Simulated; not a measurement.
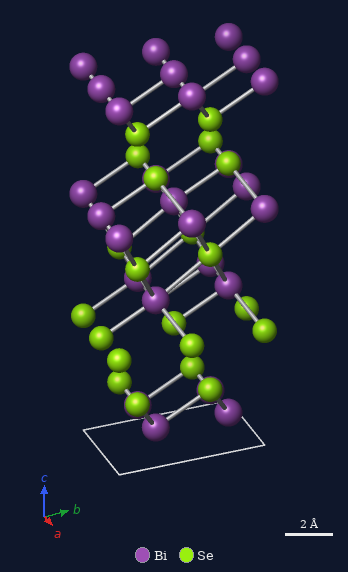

Starting structure of a slab of composition Bi₄Se₅ (cut from the R-3m phase). A ball-and-stick model of the 2 × 2 repeat of the cell, outlined in the plane, without the vacuum, seen slightly off an axis.

The slab is the (0 0 1) face of Bi2Se3.

The calculation used DFT PBE+D3(BJ), scalar-relativistic, plane waves, PAW.

Input
```yaml
crystal:
  lattice:
    - [4.1436098851, 0.0, 0.0]
    - [-2.0718049425, 3.5884714238, 0.0]
    - [0.0, 0.0, 30.141262224]
  atoms:
    - { symbol: Bi, position: [0.3333333333, 0.6666666667, 0.2488283319] }
    - { symbol: Se, position: [0.6666666667, 0.3333333333, 0.3009938838] }
    - { symbol: Se, position: [0.0, 0.0, 0.3840598206] }
    - { symbol: Bi, position: [0.3333333333, 0.6666666667, 0.4362253725] }
    - { symbol: Se, position: [0.6666666667, 0.3333333333, 0.5] }
    - { symbol: Bi, position: [0.0, 0.0, 0.5637746275] }
    - { symbol: Se, position: [0.3333333333, 0.6666666667, 0.6159401794] }
    - { symbol: Se, position: [0.6666666667, 0.3333333333, 0.6990061162] }
    - { symbol: Bi, position: [0.0, 0.0, 0.7511716681] }
basis:
  ecutwfc: 420
kpoints:
  mp_grid: { grid: [9, 9, 1] }
hamiltonian:
  xc: pbe
  dispersion: d3bj
scf:
  occupations: { method: gaussian, width: 0.05 }
output:
  forces: true
  eigenvalues: true
  write_density: true
  write_potential: true
  elf: true
  volumetric_format: npy
relax:
  adjacent_minimum: "off"
  f_tol: 0.02
  max_steps: 60
efield:
  axis: 3
  dipole_correction: true
  ramp_width: 0.04
```

Run as
```bash
dft run input.yaml --threads 4 --pin off --max-ram 10240MiB --backend cpu --events-out ev --progress --plain --runs-dir out
```

### Predict the outcome.

The energy falls by 68.2 meV per cell of the calculation in 3 geometry steps. Largest force component: 0.52 eV/Å at the start, 0.0094 eV/Å at the end. The largest moves relative to the structure's centre, 0.18 Å, are those of Bi1 and Bi9. Bi9 goes along the normal (−c). Largest moves by element: Bi 0.18 Å, Se 0.07 Å. The cell stays as it was. Near-neighbour distances that change, for instance: Bi1–Se2 2.863 → 2.802 Å, Bi4–Se5 3.069 → 3.062 Å, Bi6–Se7 2.863 → 2.867 Å. Among the angles between lasting bonds that change: Bi1–Se2–Bi1 92.7° → 95.3°, Se2–Bi1–Se2 92.7° → 95.3°. The run took 68 s on 4 threads of AMD EPYC 7R13 Processor (Zen 3), with other jobs on the host, peak memory 1.4 GiB.

Final geometry:

```
CELL_PARAMETERS angstrom
4.14361 0.00000 0.00000
-2.07180 3.58847 0.00000
0.00000 0.00000 30.14126
ATOMIC_POSITIONS crystal
Bi 0.33333 0.66667 0.25479
Se 0.66667 0.33333 0.30321
Se 0.00000 0.00000 0.38414
Bi 0.33333 0.66667 0.43659
Se 0.66667 0.33333 0.50000
Bi 0.00000 0.00000 0.56341
Se 0.33333 0.66667 0.61586
Se 0.66667 0.33333 0.69679
Bi 0.00000 0.00000 0.74521
```

After the run, drawn alike:

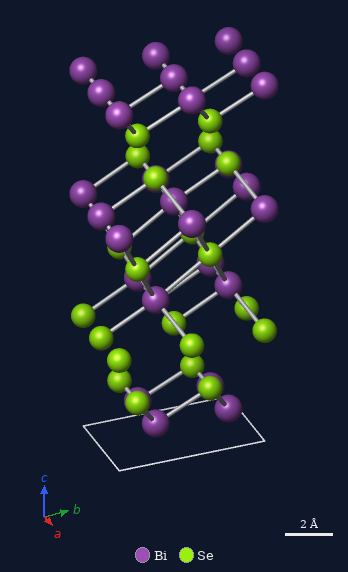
